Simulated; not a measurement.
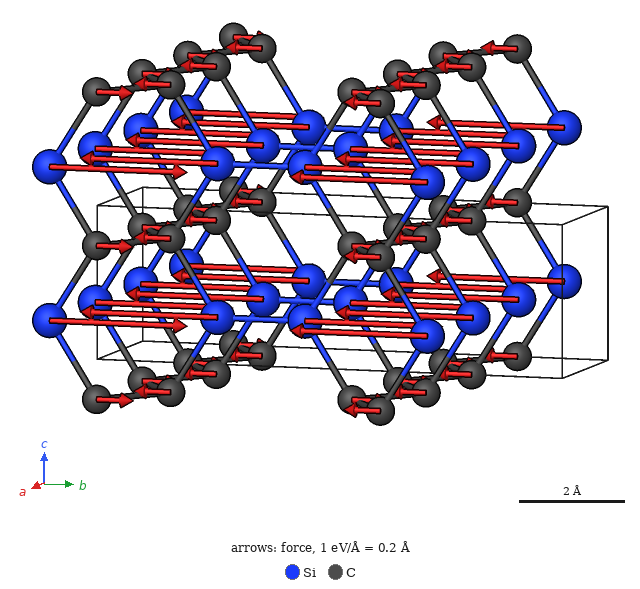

Starting geometry of crystalline SiC (a generated structure, set up in Cmmm) (coarse preliminary run) with the computed forces as red arrows. A ball-and-stick model of the conventional cell (2 times the calculation's cell), repeated 3 × 1 × 2 with one cell outlined, seen slightly off an axis. Lengths and directions refer to the drawn axes.

Theory: DFT PBE, scalar-relativistic, plane waves, PAW.

Input file:
```yaml
crystal:
  lattice:
    - [1.42059876, -4.65698631, 0.0]
    - [1.42059876, 4.65698631, 0.0]
    - [0.0, 0.0, 2.95524557]
  atoms:
    - { symbol: Si, position: [0.09402612, 0.90597388, 0.5] }
    - { symbol: Si, position: [0.90597388, 0.09402612, 0.5] }
    - { symbol: C, position: [0.1949989, 0.8050011, 0.0] }
    - { symbol: C, position: [0.8050011, 0.1949989, 0.0] }
basis:
  ecutwfc: 420
kpoints:
  mp_grid: { grid: [6, 6, 6] }
hamiltonian:
  xc: pbe
scf:
  occupations: { method: gaussian, width: 0.1 }
  lower_state_search: "off"
output:
  forces: true
  stress: true
  eigenvalues: true
relax:
  adjacent_minimum: "off"
  f_tol: 0.04
  max_steps: 70
  cell: { stress_tol: 0.4 }
```

Run as
```bash
dft run input.yaml --threads 1 --pin off --max-ram 2560MiB --backend cpu --events-out ev --progress --plain --runs-dir out
```

### Is this structure relaxed? If not, where do the atoms go?

It isn't relaxed: the largest force vector, on Si atoms, is 13.86 eV/Å. The final displacements follow the starting forces only in part (cosine between the two patterns 0.67). The energy falls by 1344 meV per atom in 11 accepted moves (14 points after the start). The largest force component goes from 14 to 0.031 eV/Å. Pressure: 70.68 GPa at the start and 0.00 GPa at the end. The line search rejected the trial step at point 7 of the run, counted from 0. At 2 points the geometry stayed and the basis and grid were re-selected for the new cell (energy shift of 24.8 meV per atom at most each time). The largest moves relative to the cell, 0.26 Å, are those of C3 and C4. C3 goes along −b. By element the largest moves are C 0.26 Å, Si 0.13 Å. The drawn cell changes as follows: a 2.841 → 2.537 Å (−10.7 %), b 9.314 → 11.696 Å (+25.6 %), c 2.955 → 3.057 Å (+3.4 %); the volume changes by +16.0 %. Some distances before and after: Si1–Si2 1.752 → 2.457 Å, Si1–Si1 2.841 → 2.537 Å, C3–C4 1.752 → 1.485 Å, Si1–C3 1.752 → 2.013 Å. Bond angles that change, for instance: Si1–C3–Si1 115.0° → 98.8°, C3–Si1–C3 115.0° → 98.8°, C4–C3–C4 108.4° → 117.3°. The space group stays Cmmm (No. 65).

Run time: the PBE cell relaxation behind this (4 atoms in its input) took 32 s on one thread of Arm Neoverse V1, with a peak memory of 0.34 GiB. The host was shared, so the time is rough. The program was a development build.
